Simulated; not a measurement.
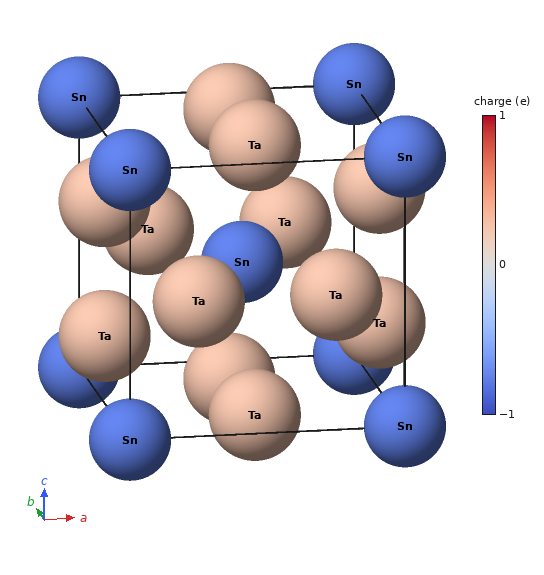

This spheres-only model is shown slightly off an axis. The wireframe shows the simulation cell. The atoms of this Ta$_{3}$Sn cell are coloured by their Bader charge.

Results below were computed with an electronic-structure code, DFT, PAW plane waves, PBE; the settings were a cutoff energy of 420 eV, k-points on a 7×7×7 grid, Fermi-Dirac smearing of 0.1 eV, no spin polarisation. The pressure of the cell is 12 GPa.

**Describe the charge distribution among the elements.**

Most positive: Ta; most negative: Sn. Charges: about Ta +0.2 e; Sn -0.7 e.

Note that this is a generated cell, made by putting these elements into a known structure type (the compound may or may not exist in this form), and that it hasn't been relaxed. It was run through an electronic-structure code as a DFT input.

At this level of theory the cell isn't at rest (compressed, at 12 GPa), so its distances can differ from those at equilibrium, the more so the softer the solid.

Cost: the run behind this (8 atoms in its input) needed 66 s of wall time on one thread (processor not recorded). The program was a development build.
